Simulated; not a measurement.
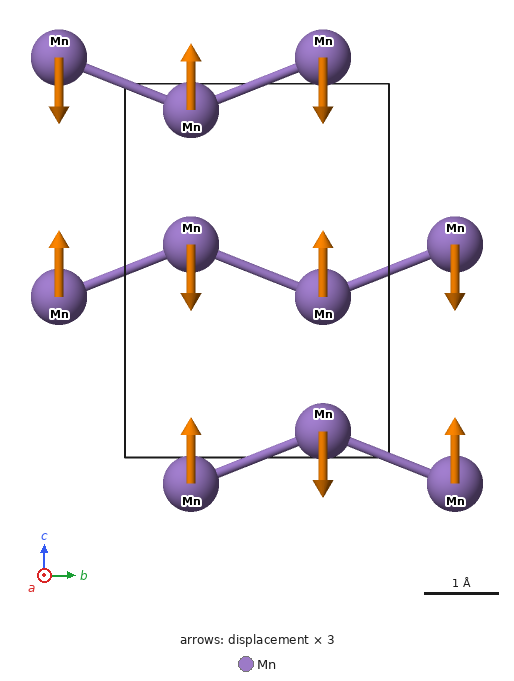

This is a relaxation of a crystal of Mn (built on the random type) (coarse preliminary run). The starting structure is drawn; orange arrows show the displacements (the part carried along by the change of the cell is left out), magnified 3 times.

Style: ball-and-stick. Shown: the conventional cell (2 times the calculation's cell), along the a axis. Lengths and directions refer to the drawn axes.

Case: random cell with space group Imma (No. 74).

Theory: DFT PBE, scalar-relativistic, plane waves, PAW.

The input:
```yaml
crystal:
  lattice:
    - [-1.5271075239, 1.7904361127, 2.5351163337]
    - [1.5271075239, -1.7904361127, 2.5351163337]
    - [1.5271075239, 1.7904361127, -2.5351163337]
  atoms:
    - { symbol: Mn, position: [0.17994, 0.92994, 0.25], spin: 4.0 }
    - { symbol: Mn, position: [0.82006, 0.07006, 0.75], spin: 4.0 }
basis:
  ecutwfc: 420
kpoints:
  mp_grid: { grid: [8, 8, 8] }
hamiltonian:
  xc: pbe
scf:
  occupations: { method: gaussian, width: 0.1 }
  lower_state_search: "off"
output:
  forces: true
  stress: true
  eigenvalues: true
  populations: true
magnetization:
  spin_polarized: true
relax:
  adjacent_minimum: "off"
  f_tol: 0.04
  max_steps: 70
  cell: { stress_tol: 0.4 }
```

Question: Describe the change and its energy.

Answer: The energy falls by 1.550 eV per cell of the calculation in 12 accepted moves (15 points after the start). The largest force component goes from 1.7 to 0.0005 eV/Å. The pressure goes from 3.37 to 0.01 GPa. The line search rejected the trial step at point 9 of the run, counted from 0. At 2 points the geometry stayed and the basis and grid were re-selected for the new cell (energy shift of 22.4 meV per cell of the calculation at most each time). The largest moves relative to the cell, 0.30 Å, are those of Mn1 and Mn2. Mn2 goes along −c. The drawn cell changes as follows: a 3.054 → 2.476 Å (−18.9 %), b 3.581 → 4.269 Å (+19.2 %), c 5.070 → 4.309 Å (−15.0 %); the volume changes by −17.9 %. Near-neighbour distances that change, for instance: Mn1–Mn2 3.587 → 2.485 Å, Mn1–Mn1 3.054 → 2.476 Å, Mn1–Mn2 (another image) 1.926 → 2.135 Å, Mn1–Mn2 (another image) 2.379 → 2.485 Å. Among the angles between lasting bonds that change: Mn2–Mn1–Mn2 136.7° → 180.0°. The space group (tolerance 0.01 Å) goes from Imma (No. 74) to Cmmm (No. 65). The program noted that the starting moments weren't kept.

The PBE cell relaxation behind this (2 atoms in its input) took 3 min (wall time) on one thread (processor not recorded). The program was a development build.
